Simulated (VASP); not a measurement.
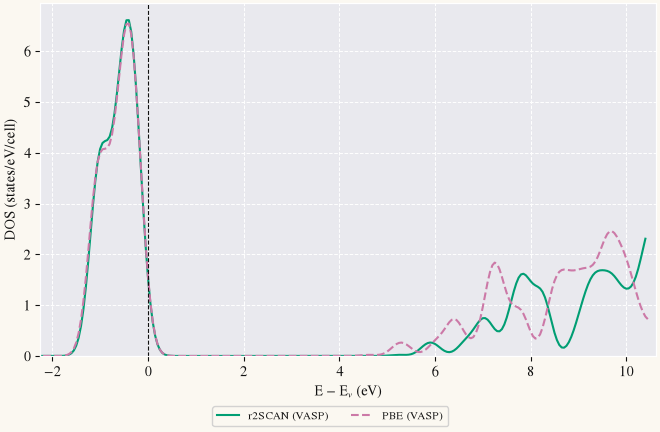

Total densities of states of NaCl, space group P1, 2 atoms in the cell, zincblende type, strained and displaced, by two methods on the same cell. The curves are built from the levels of the k mesh with Gaussians 0.4 eV wide, which also blur the band edges. Each is counted from its own valence-band top.

Question: What changes from one method to the other?

Answer: r2SCAN (VASP) gives a gap of 5.24 eV and PBE (VASP) gives a gap of 4.62 eV.

Settings. r2SCAN (VASP): DFT, r2SCAN, plane waves, PAW, 6×6×6 k mesh, 520 eV cutoff, Fermi-Dirac smearing of 0.02 eV (VASP 6.6.1). PBE (VASP): DFT, PBE, plane waves, PAW, 6×6×6 k mesh, 520 eV cutoff, Fermi-Dirac smearing of 0.02 eV (VASP).

The atoms aren't at rest in this cell (largest force 1.8 eV/Å), so the relaxed material can differ.
